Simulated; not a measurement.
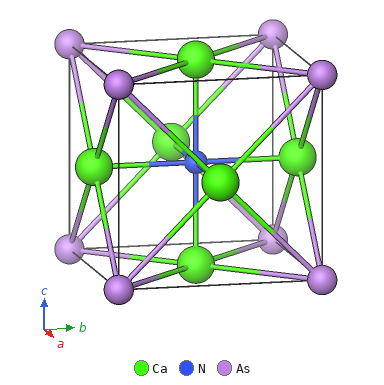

An orthographic ball-and-stick view of the structure, slightly off an axis. The frame is the conventional unit cell; atoms at its boundary are shown with their periodic copies. Cell: a = 4.84 Å, b = 4.84 Å, c = 4.84 Å, α = 90.00°, β = 90.00°, γ = 90.00°.

The picture shows a generated cell, made by putting these elements into a known structure type (the compound may or may not exist in this form); the geometry isn't optimised. It was run through an electronic-structure code as a DFT input.

What can be read from this drawing?

Answer. The structure is one of Ca$_{3}$AsN. Space group Pm-3m (No. 221), lattice primitive cubic. The structure is of the kind named cubic antiperovskite. With Z = 1, the cell contains 3 Ca, 1 As, 1 N. About every Ca there are four As and two N in a distorted octahedral arrangement (about 3.4 Å to As, 2.4 Å to N). Each N has six Ca in an octahedral arrangement at about 2.4 Å. Each As atom has twelve Ca in a cuboctahedral arrangement at about 3.4 Å around it. The bonds build a three-dimensional framework.

Theory: DFT, PAW plane waves, PBE. Numerical settings: a kinetic-energy cutoff of 420 eV, a 5×5×5 k-point grid, Gaussian smearing of 0.017 eV, no spin polarisation.

Classify it as metallic or gapped, with the value.

Answer. A semiconductor at this level, with a gap of 0.79 eV on the k-mesh.

List the Bader charges.

Answer. Ca +1.35 e; As -2.05 e; N -2.00 e.

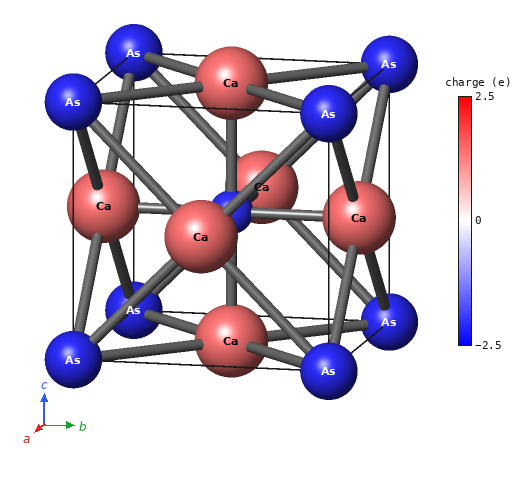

The atoms coloured by those charges. The run's cell of 5 atoms is drawn.

Has the structure come to rest?

Answer. No. All forces vanish to within 0.01 eV/Å. The pressure is -2.8 GPa, so the cell would contract.

Time and hardware: the run behind this (5 atoms in its input) took 24 s of wall time on one thread (processor not recorded). The program was a development build.
